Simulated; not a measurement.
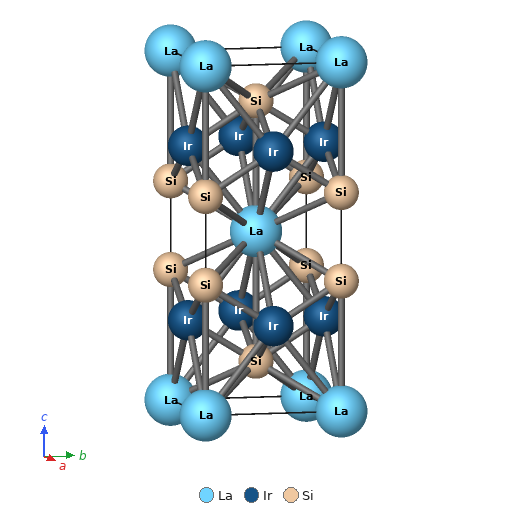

System: LaSi₂Ir₂, space group I4/mmm (No. 139) (cell built by us, not taken from a database). The picture shows the conventional cell.

Starting cell:
```xyz
5
Lattice="-2.0367 2.0367 5.1049 2.0367 -2.0367 5.1049 2.0367 2.0367 -5.1049" Properties=species:S:1:pos:R:3 pbc="T T T"
La    0.0000    0.0000    0.0000
Ir    0.0000    2.0367    2.5525
Ir    2.0367    0.0000    2.5525
Si    0.0000    0.0000    3.8086
Si    0.0000    0.0000    6.4013
```

Input of one of the runs behind the figure:
```
crystal:
  lattice:
    - [-2.0340111968, 2.0340111968, 5.11837284]
    - [2.0340111968, -2.0340111968, 5.11837284]
    - [2.0340111968, 2.0340111968, -5.11837284]
  atoms:
    - { symbol: La, position: [0.0, 0.0, 0.0] }
    - { symbol: Ir, position: [0.75, 0.25, 0.5] }
    - { symbol: Ir, position: [0.25, 0.75, 0.5] }
    - { symbol: Si, position: [0.371945081, 0.371945081, 0.0] }
    - { symbol: Si, position: [0.628054919, 0.628054919, 0.0] }
basis:
  ecutwfc: 420
  ecutrho_ratio: 4
kpoints:
  mp_grid: { grid: [8, 8, 8] }
hamiltonian:
  xc: lda
scf:
  occupations: { method: gaussian, width: 0.05 }
output:
  forces: true
  stress: true
  eigenvalues: true
relax:
  f_tol: 0.01
  max_steps: 40
  cell: { stress_tol: 0.1, fix: [volume] }
```

Launched with:
```bash
dft run input.yaml --threads 8 --pin off --max-ram 12288MiB --backend cpu --events-out ev --progress --plain --runs-dir out
```

Method: plane-wave density functional theory, PAW datasets, Gaussian smearing 0.05 eV: equation of state, the given zero-pressure cell scaled in volume with shape and atoms relaxed. Level: LDA, no spin polarisation. The state reached is without moments.

```
                setting   value
exact exchange fraction       0
          fraction rule   fixed
     exchange screening   0 1/Å
            wave cutoff  420 eV
                 k mesh   8×8×8
```

V(given) is 16.94 Å³/atom.

What does the calculation give for the energy above the given cell against V/V(given)? The V/V(given) takes the values 0.96, 0.98, 1.00, 1.02, 1.04.

The energy above the given cell is 15.79 meV/atom at V/V(given) 0.96 and 12.24 meV/atom at 1.04; the lowest computed point is at V/V(given) 1.00 (0.00 meV/atom). The bulk modulus is 164 GPa. The bulk modulus pressure slope is 6.22. The gap on the k mesh is 0 eV.

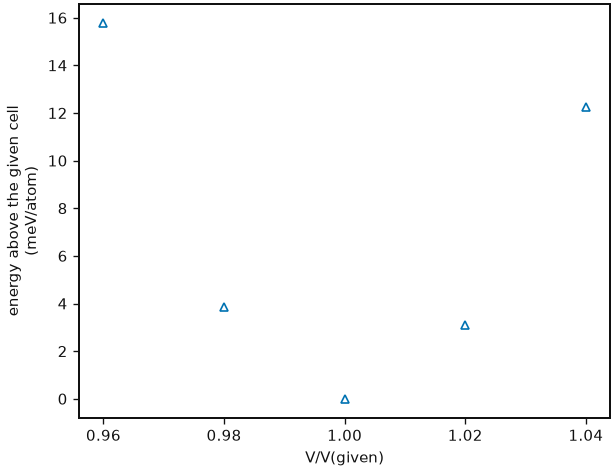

Caveats: no spin-orbit coupling, which matters for these elements.

Time and hardware: 5 of the runs behind this (LDA fixed-volume relaxation; inputs of 5 atoms) took 6.4 to 7.5 s of wall time each (median 7 s), on 8 threads of Arm Neoverse V1. The hosts were shared with other jobs. The program was a development build.
